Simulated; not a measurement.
## Ta₇Re: geometry relaxation (part 1 of 2)

- system: Ta₇Re (8 atoms in the cell)
- method: DFT PBE, scalar-relativistic, plane waves, PAW, no spin polarisation

The structure was made by a generator, so it may or may not be a known phase.

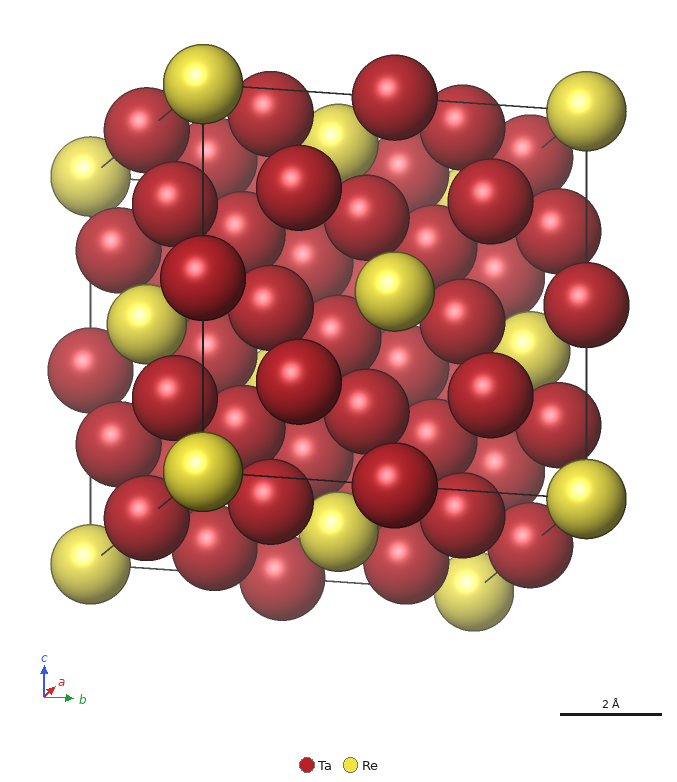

Figure 1. The structure as given in the input (spheres-only view of the cell 4 times as large as that of the calculation, set on its symmetry axes, seen at an oblique angle). An atom can appear more than once, as a periodic image.

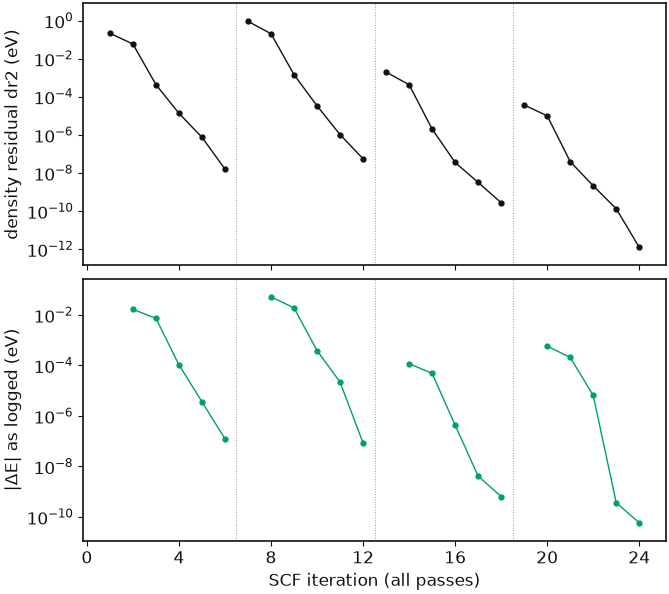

Figure 2. Convergence of the self-consistent field: density residual dr2 and size of the energy change against the SCF iteration. The dotted lines part the SCF passes of the relaxation: geometry steps, rejected trials and re-solves on a re-selected basis. The passes take 6, 6, 6 and 6 iterations.

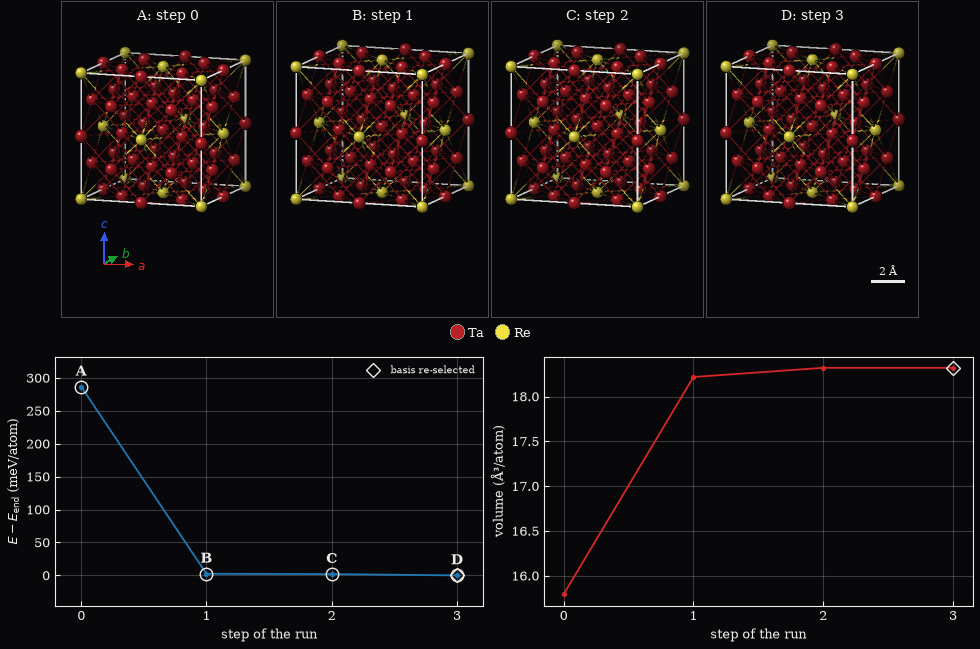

Figure 3. Frames of the relaxation (ball-and-stick view of the cell 4 times as large as that of the calculation, set on its symmetry axes, seen slightly off an axis) above the curves, on which the letters mark them (the first geometry is step 0 here and step 1 in the log).

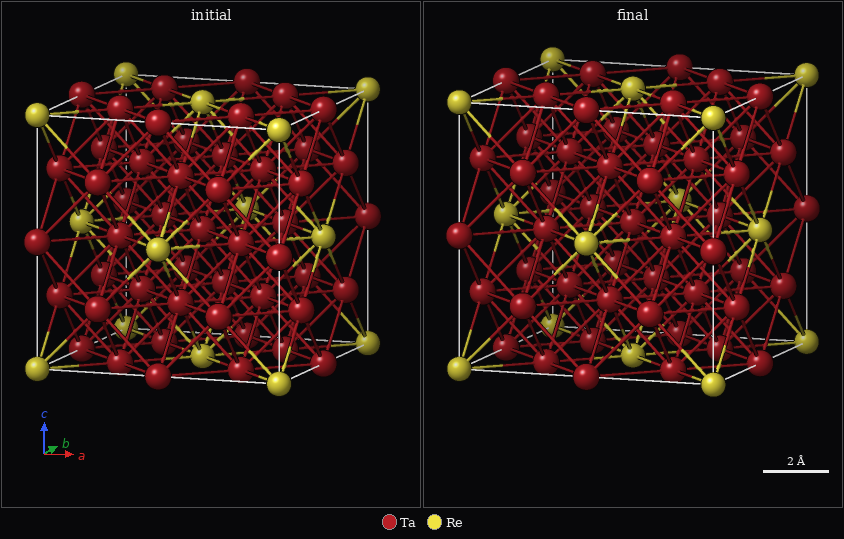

Figure 4. Before (left) and after (right) the relaxation, at one scale (ball-and-stick view of the cell 4 times as large as that of the calculation, set on its symmetry axes, seen slightly off an axis). The energy falls by 285 meV per atom in 2 geometry steps. All forces vanish by symmetry, so only the cell relaxes. Pressure: 40.17 GPa at the start and 0.31 GPa at the end. The atoms keep their places relative to the cell (all moves are under 0.005 Å). The volume changes by +16.0 %, with a = b = c 7.965 → 8.369 Å (+5.1 %). Distances before and after: Ta1–Ta2 2.816 → 2.959 Å, Ta2–Re8 2.816 → 2.959 Å. The space group stays Fm-3m (No. 225). A last SCF at the same geometry on a re-selected plane-wave basis shifts the energy by −2.0 meV per atom. (Atoms are counted from 1 in the order of the input.)

The input that produced these results follows, with the program's output.

## The input
```yaml
crystal:
  lattice:
    - [0.0, 3.98272003, 3.98272003]
    - [3.98272003, 0.0, 3.98272003]
    - [3.98272003, 3.98272003, 0.0]
  atoms:
    - { symbol: Ta, position: [0.5, 0.5, 0.5] }
    - { symbol: Ta, position: [0.5, 0.0, 0.0] }
    - { symbol: Ta, position: [0.5, 0.0, 0.5] }
    - { symbol: Ta, position: [0.0, 0.5, 0.5] }
    - { symbol: Ta, position: [0.0, 0.5, 0.0] }
    - { symbol: Ta, position: [0.5, 0.5, 0.0] }
    - { symbol: Ta, position: [0.0, 0.0, 0.5] }
    - { symbol: Re, position: [0.0, 0.0, 0.0] }
basis:
  ecutwfc: 420
kpoints:
  mp_grid: { grid: [4, 4, 4] }
hamiltonian:
  xc: pbe
scf:
  occupations: { method: gaussian, width: 0.1 }
  lower_state_search: "off"
output:
  forces: true
  stress: true
  eigenvalues: true
relax:
  adjacent_minimum: "off"
  f_tol: 0.04
  max_steps: 70
  cell: { stress_tol: 0.4 }
```

Command:
```bash
dft run input.yaml --threads 1 --pin off --max-ram 2560MiB --backend cpu --events-out ev --progress --plain --runs-dir out
```

## Output
```
Engine: dft, aarch64-unknown-linux-gnu
Pseudopotentials: kind: paw
Pseudopotential: Ta, paw, valence charge 13, recommended cutoff 420 eV (normal), Ta.paw
Pseudopotential: Re, paw, valence charge 15, recommended cutoff 420 eV (normal), Re.paw
Functional definition: PBE
  parameter kappa = 0.804
  parameter beta = 0.06672455060314922
  exchange = pbe_x(kappa = kappa, mu = beta*pi^2/3)
  correlation = pbe_c(beta = beta)
Crystal: 8 atoms, lattice volume = 126.348 Å³
Basis set: ecut = 420 eV, 2445 PW (Γ), exchange–correlation on 80×80×80 points (8 copies of the dense FFT grid, shifted against one another)
Bands: 64, of which v1, the nominal top of the filled ones, is band 53 counted from 1 (52 counted from 0)
Symmetry: 48 space group operations
Space group: Fm-3m (ITA 225), of the structure as read, at distance tolerance 5.0e-5 Å
k-points: 8 of 64
Non-local potential: Ta, projectors of the file, l = 0: 3, l = 1: 2, l = 2: 2, l = 3: 1
Non-local potential: Re, projectors of the file, l = 0: 3, l = 1: 2, l = 2: 2, l = 3: 1
PAW form: soft (Blöchl's): semilocal exchange-correlation on the pseudo side does not see the compensation charge
PAW one-centre angular grid: Ta, 590 points (default); XC on 64 Gauss nodes
PAW one-centre angular grid: Re, 590 points (default); XC on 64 Gauss nodes
Initial density: superposition of atomic densities (neutral atoms: chi_scale 0, normalization atom), corrected by the library's trained network
Initial wavefunctions: pseudopotential atomic-orbital guess
Functional: x = pbe(κ = 0.804, μ = 0.2195149727645171), c = pbe(β = 0.06672455060314922)
SCF iter   1: F=—  HF=-80389.686447 eV  |F-HF|=—  |Δ(HF+E_count)|=         —  Δρ=8.00e-3  dr2=2.17e-1  ethr=1.77e-3  ⟨swp⟩=4.5  Hψ=1658  notcnv=0  defer=1
preconditioner: auto → Kerker (q_TF=auto, 2.650 Å⁻¹)  [metal: Δε(μ)=0.031 eV  Ē_g=4.381 eV  σ=0.100 eV  W_gap=0.17  n_scr=50 (ndim 8)  ℏωp=21.4 eV  f_vac=0.000  D(μ)=12.48/eV (n_scr^D=168)]
SCF iter   2: F=—  HF=-80389.669611 eV  |F-HF|=—  |Δ(HF+E_count)|=   1.68e-2  Δρ=4.38e-3  dr2=5.83e-2  ethr=2.04e-4  ⟨swp⟩=1.0  Hψ=592  notcnv=0  defer=1
SCF iter   3: F=—  HF=-80389.662275 eV  |F-HF|=—  |Δ(HF+E_count)|=   7.34e-3  Δρ=6.11e-4  dr2=4.32e-4  ethr=5.50e-5  ⟨swp⟩=1.9  Hψ=541  notcnv=0  defer=1
SCF iter   4: F=—  HF=-80389.662169 eV  |F-HF|=—  |Δ(HF+E_count)|=   1.06e-4  Δρ=1.10e-4  dr2=1.35e-5  ethr=4.08e-7  ⟨swp⟩=2.0  Hψ=656  notcnv=0  defer=1
SCF iter   5: F=—  HF=-80389.662165 eV  |F-HF|=—  |Δ(HF+E_count)|=   3.64e-6  Δρ=2.60e-5  dr2=7.47e-7  ethr=1.27e-8  ⟨swp⟩=2.5  Hψ=737  notcnv=0  defer=1
SCF iter   6: F=-80389.662165 eV  HF=-80389.662165 eV  |F-HF|=4.80e-9  |Δ(HF+E_count)|=   1.24e-7  Δρ=4.02e-6  dr2=1.59e-8  ethr=9.43e-11  ⟨swp⟩=10.5  Hψ=1978  notcnv=0
SCF 1 converged in 6 iterations: F = -80389.662165 eV  dr2 = 1.59e-8
  greatest PAW one-centre occupation: 1.000 electrons in one spin orbital (limit 2), on the Re atom at site 7 (counted from 0), in its partial waves of l = 0
relax step   1: F+E_penalty+E_count = -80389.66216477 eV  Δ(F+E_penalty+E_count) = +0.000e0 eV  max|allowed force component| = 2.169e-28 eV/Å  Δτ_max = 0.0000 Å  P = +40.169 GPa  Ω = 126.348 Å³  (6 SCF iters, dr2 threshold 1.00e-7 eV, accepted)
Crystal: 8 atoms, lattice volume = 145.742 Å³
Basis set: ecut = 420 eV, 2741 PW (Γ), exchange–correlation on 80×80×80 points (8 copies of the dense FFT grid, shifted against one another)
Initial density: handed on by an earlier stage of this run
Initial wavefunctions: those handed on with the density
iter 1 solved again at ethr=8.65e-4 eV; its pass at ethr=3.10e-3 eV (dr2=9.17e-1 eV) is discarded
SCF iter   1: F=—  HF=-80392.008519 eV  |F-HF|=—  |Δ(HF+E_count)|=         —  Δρ=1.42e-2  dr2=9.12e-1  ethr=8.65e-4  ⟨swp⟩=1.0  Hψ=2740  notcnv=0
preconditioner: auto → Kerker (q_TF=auto, 2.587 Å⁻¹)  [metal: Δε(μ)=0.029 eV  Ē_g=3.888 eV  σ=0.100 eV  W_gap=0.16  n_scr=50 (ndim 8)  ℏωp=19.9 eV  f_vac=0.000  D(μ)=11.36/eV (n_scr^D=136)]
SCF iter   2: F=—  HF=-80391.955611 eV  |F-HF|=—  |Δ(HF+E_count)|=   5.29e-2  Δρ=6.79e-3  dr2=2.03e-1  ethr=8.61e-4  ⟨swp⟩=1.0  Hψ=512  notcnv=0
SCF iter   3: F=—  HF=-80391.936597 eV  |F-HF|=—  |Δ(HF+E_count)|=   1.90e-2  Δρ=8.40e-4  dr2=1.44e-3  ethr=1.92e-4  ⟨swp⟩=2.0  Hψ=547  notcnv=0
SCF iter   4: F=—  HF=-80391.936208 eV  |F-HF|=—  |Δ(HF+E_count)|=   3.89e-4  Δρ=1.50e-4  dr2=3.33e-5  ethr=1.36e-6  ⟨swp⟩=2.0  Hψ=677  notcnv=0
SCF iter   5: F=—  HF=-80391.936186 eV  |F-HF|=—  |Δ(HF+E_count)|=   2.19e-5  Δρ=2.55e-5  dr2=1.03e-6  ethr=3.14e-8  ⟨swp⟩=2.0  Hψ=656  notcnv=0
SCF iter   6: F=-80391.936186 eV  HF=-80391.936186 eV  |F-HF|=2.76e-8  |Δ(HF+E_count)|=   8.42e-8  Δρ=5.55e-6  dr2=5.53e-8  ethr=7.55e-10  ⟨swp⟩=7.4  Hψ=1973  notcnv=0
SCF 2 converged in 6 iterations: F = -80391.936186 eV  dr2 = 5.53e-8
relax step   2: F+E_penalty+E_count = -80391.93618608 eV  Δ(F+E_penalty+E_count) = -2.274e0 eV  max|allowed force component| = 1.300e-29 eV/Å  Δτ_max = 0.0000 Å  P = +1.414 GPa  Ω = 145.742 Å³  energy of the carried Pulay correction = -9.748e-3 eV  (6 SCF iters, dr2 threshold 8.00e-7 eV, accepted)
Crystal: 8 atoms, lattice volume = 146.562 Å³
Basis set: ecut = 420 eV, 2837 PW (Γ), exchange–correlation on 80×80×80 points (8 copies of the dense FFT grid, shifted against one another)
iter 1 solved again at ethr=1.78e-6 eV; its pass at ethr=3.10e-3 eV (dr2=1.89e-3 eV) is discarded
SCF iter   1: F=—  HF=-80391.940162 eV  |F-HF|=—  |Δ(HF+E_count)|=         —  Δρ=6.51e-4  dr2=1.97e-3  ethr=1.78e-6  ⟨swp⟩=2.0  Hψ=2158  notcnv=0
preconditioner: auto → Kerker (q_TF=auto, 2.585 Å⁻¹)  [metal: Δε(μ)=0.042 eV  Ē_g=3.834 eV  σ=0.100 eV  W_gap=0.23  n_scr=50 (ndim 8)  ℏωp=19.9 eV  f_vac=0.000  D(μ)=11.21/eV (n_scr^D=136)]
SCF iter   2: F=—  HF=-80391.940044 eV  |F-HF|=—  |Δ(HF+E_count)|=   1.18e-4  Δρ=3.06e-4  dr2=4.30e-4  ethr=1.78e-6  ⟨swp⟩=1.0  Hψ=512  notcnv=0
SCF iter   3: F=—  HF=-80391.939996 eV  |F-HF|=—  |Δ(HF+E_count)|=   4.85e-5  Δρ=3.54e-5  dr2=2.03e-6  ethr=4.06e-7  ⟨swp⟩=2.0  Hψ=544  notcnv=0
iter 4 did not close the SCF: its close was put off for the readings that it lacked (scf_convergence_deferred on its scf_iter line)
SCF iter   4: F=-80391.939995 eV  HF=-80391.939995 eV  |F-HF|=7.83e-9  |Δ(HF+E_count)|=   4.32e-7  Δρ=5.70e-6  dr2=3.54e-8  ethr=1.91e-9  ⟨swp⟩=2.0  Hψ=902  notcnv=0
iter 5 did not close the SCF: its close was put off for the readings that it lacked (scf_convergence_deferred on its scf_iter line)
SCF iter   5: F=-80391.939995 eV  HF=-80391.939995 eV  |F-HF|=1.28e-9  |Δ(HF+E_count)|=   4.10e-9  Δρ=1.36e-6  dr2=3.20e-9  ethr=3.34e-11  ⟨swp⟩=2.0  Hψ=821  notcnv=0
SCF iter   6: F=-80391.939995 eV  HF=-80391.939995 eV  |F-HF|=2.04e-10  |Δ(HF+E_count)|=  6.40e-10  Δρ=3.38e-7  dr2=2.72e-10  ethr=3.02e-12  ⟨swp⟩=1.2  Hψ=1216  notcnv=0
SCF 3 converged in 6 iterations: F = -80391.939995 eV  dr2 = 2.72e-10
relax step   3: F+E_penalty+E_count = -80391.93999545 eV  Δ(F+E_penalty+E_count) = -3.809e-3 eV  max|allowed force component| = 1.140e-28 eV/Å  Δτ_max = 0.0000 Å  P = +0.229 GPa  Ω = 146.562 Å³  energy of the carried Pulay correction = -1.013e-2 eV  (6 SCF iters, dr2 threshold 8.00e-7 eV, accepted)
Initial wavefunctions: pseudopotential atomic-orbital guess (no wavefunctions were taken with the density)
iter 1 solved again at ethr=8.92e-8 eV; its pass at ethr=3.10e-3 eV (dr2=9.45e-5 eV) is discarded
```

Time and hardware: the PBE cell relaxation behind this (8 atoms in its input) took 35 s (wall time) on one thread of Arm Neoverse N1, with a peak memory of 0.43 GiB. The host was shared with other jobs. The program was a development build.
